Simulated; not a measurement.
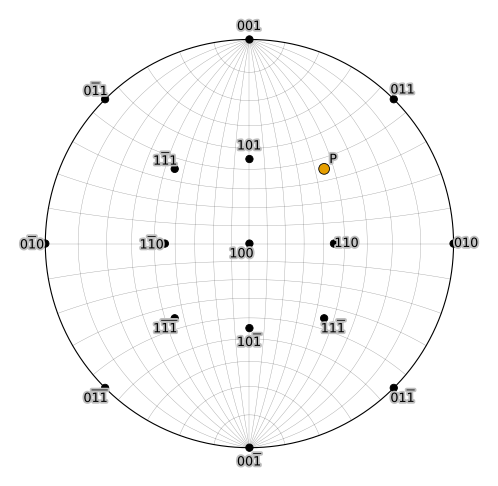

Crystal: Cu2Te, the geometry relaxed with DFT, HSE06, plane waves, PAW; the starting structure was generated, so it need not be a known form of this composition. Stereographic projection of plane normals (upper hemisphere) centred on (1 0 0). Symmetry computed with spglib at a tolerance of 0.002 Å; standard conventional cell.

a = 6.190 Å, b = 6.190 Å, c = 6.190 Å, α = 90.00°, β = 90.00°, γ = 90.00°.

### Index the pole marked P.

P is (1 1 1), 54.7° from the centre.

### What is the angle between the normals of (1 0 −1) and (1 0 1), and what are their d_hkl = 1/|g|?

90.0°; d = 4.377 Å and 4.377 Å.

Cost: the HSE06 relaxation behind this (3 atoms in its input) took 43 s on 2 threads (processor not recorded). The program was a development build.
